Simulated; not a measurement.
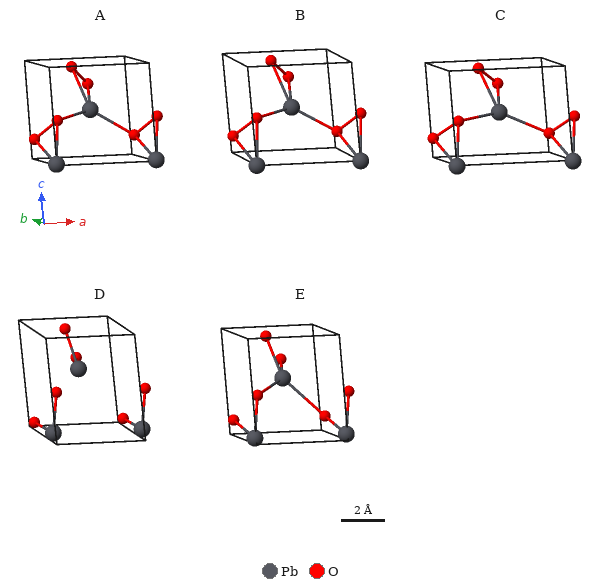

5 geometries from one relaxation of a crystal of PbO2 (built on the random type) (coarse preliminary run), in shuffled order. Style: ball-and-stick. Shown: the cell of the calculation, slightly off an axis.

Case: random cell with space group Aea2 (No. 41).

Theory: DFT PBE, scalar-relativistic, plane waves, PAW. Settings: plane-wave cutoff 420 eV; k-point mesh 4 × 4 × 4; occupations gaussian; smearing width 0.1 eV; no spin polarisation; cell and atoms relaxed; force threshold 0.04 eV/Å; at most 70 steps.

Order the frames from highest to lowest energy.

D, E, A, B, C. They are steps 0, 2, 5, 9, 17, at +1005 meV per atom, +458 meV per atom, +90.1 meV per atom, +46.3 meV per atom relative to the last. The largest moves relative to the cell, 0.70 Å, are those of Pb atoms. By element the largest moves are Pb 0.70 Å, O 0.53 Å. Cell: a 4.288 → 5.604 Å (+30.7 %), b = c 5.122 → 4.484 Å (−12.5 %), α 66.3° → 75.8°. Volume +6.0 %. Near-neighbour distances that change, for instance: O–Pb 3.201 → 2.539 Å, O–Pb 3.160 → 2.521 Å, O–Pb 2.041 → 2.619 Å, O–O 2.032 → 1.489 Å. New near contacts form: O–Pb (3.16 → 2.52 Å), O–Pb (3.20 → 2.54 Å). The space group stays Aea2 (No. 41). The energy falls by 1005 meV per atom in 13 accepted moves (17 points after the start). Largest force component: 4.2 eV/Å at the start, 0.0084 eV/Å at the end. Pressure: 11.54 GPa at the start and −0.13 GPa at the end. The SCF was repeated 4 times at an unchanged geometry on a basis and grid sized afresh for the cell, which shifted the energy by 24.0 meV per atom at most.

Time and hardware: the PBE cell relaxation behind this (6 atoms in its input) took 1.7 min (wall time) on one thread of Intel Xeon Platinum 8375C (Ice Lake), with a peak memory of 0.42 GiB. Launch command: `dft run input.yaml --threads 1 --pin off --max-ram 2560MiB --backend cpu --events-out ev --progress --plain --runs-dir out`. The host was shared with other jobs. The program was a development build.
